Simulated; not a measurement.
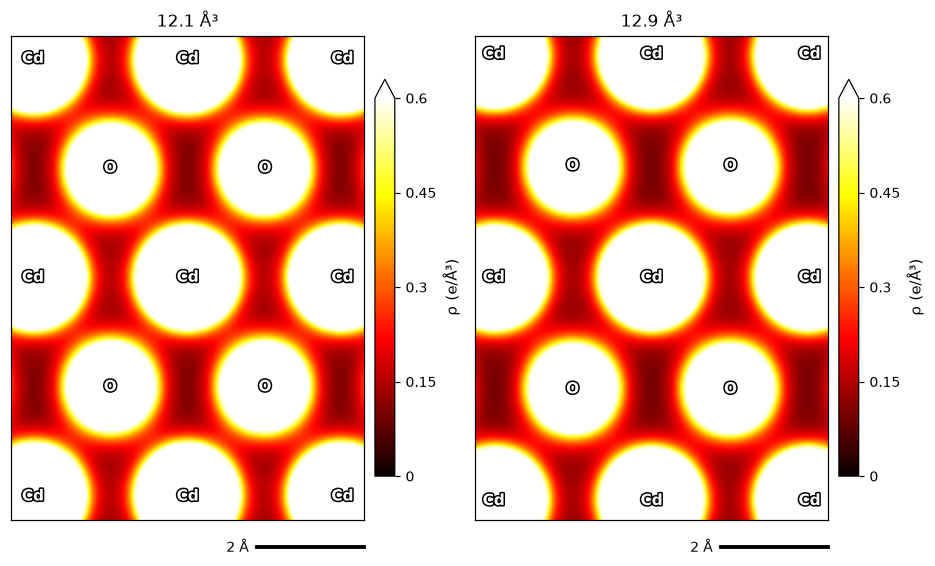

CdO. The valence charge density (pseudo) of cells scaled evenly to different volumes (given per atom above each panel), on the (011̄) plane of each (indices in the axes of the cell below), at one length scale and on one colour scale.

All numbers below come from DFT, PBE, PAW with the program's default frozen-core files, scalar-relativistic.

In a PAW calculation such maps are meaningful between the atoms, not at the nuclei.

The largest cell:

```
Cd O
1.0
     2.95196    0.00000    0.00000
     0.00000    2.95196    0.00000
     0.00000    0.00000    2.95196
Cd O
1 1
Direct
  0.00000 0.00000 0.00000
  0.50000 0.50000 0.50000
```

| volume (Å³/atom) | Cd–O contact in the plane (Å) | ρ at its midpoint (e/Å³) | pressure (GPa) | 
| --- | --- | --- | --- |
| 12.11 | 2.505 | 0.260 | 5.8 | 
| 12.61 | 2.540 | ? | ? | 
| 12.86 | 2.556 | 0.233 | −2.4 | 

Estimate the missing row, and compare with the calculation.

Over the known rows ln ρ falls by 2.15 per Å of Cd–O distance (the line through the two), which gives 0.241 e/Å³ at 2.540 Å; the calculation gives 0.242 e/Å³. For the pressure, a straight line in volume between the neighbouring rows gives 0.3 GPa; the calculation gives 0.0, lower because pressure rises ever faster on compression.

Run times: 3 timed runs behind this (inputs of 2 atoms) took 2.9 to 10 s of wall time each, on one thread of Arm Neoverse V2. Launch command: `dft run input.yaml --threads 1 --pin off --max-ram 2048MiB --backend cpu --events-out ev --progress --plain --runs-dir out`. The hosts were shared, and the program was a development build.
